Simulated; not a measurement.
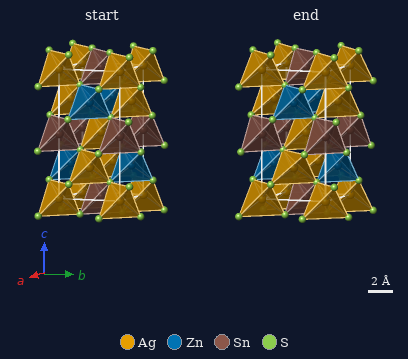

The structure of solid ZnAg2SnS4 (built on the kesterite type) before (left) and after (right) a relaxation, at one scale.

The picture is a polyhedral view of the conventional cell (2 times the calculation's cell), seen slightly off an axis. Lengths and directions refer to the drawn axes.

Level of theory: DFT, PBEsol, plane waves, PAW. (plane-wave cutoff 420 eV; k-point mesh 6 × 6 × 6; occupations fermi dirac; smearing width 0.03 eV; no spin polarisation; cell and atoms relaxed; force threshold 0.01 eV/Å; at most 120 steps)

Q: What changed between the two?

A: The energy falls by 100 meV per atom in 4 accepted moves (5 points after the start). Largest force component: 1.2 eV/Å at the start, 0.0086 eV/Å at the end. Pressure: 8.63 GPa at the start and 0.00 GPa at the end. The SCF was repeated once at an unchanged geometry on a basis and grid sized afresh for the cell, which shifted the energy by 0.6 meV per atom at most. The largest moves relative to the cell, 0.15 Å, are those of S atoms. Zn and Ag and Sn stay in place. The drawn cell changes as follows: a = b 5.458 → 5.713 Å (+4.7 %), c 10.916 → 10.920 Å (0.0 %); the volume changes by +9.6 %. Some distances before and after: Ag–S 2.313 → 2.500 Å, Ag–S 2.383 → 2.506 Å, S–Zn 2.376 → 2.324 Å, S–Sn 2.383 → 2.429 Å. Bond angles that change, for instance: S–Ag–S 109.7° → 116.4°, Ag–S–Ag 110.5° → 104.2°, Zn–S–Sn 108.4° → 112.4°. The space group stays I-4 (No. 82). The run took 53 s on 4 threads of Arm Neoverse V1, on a shared host, peak memory 0.73 GiB.
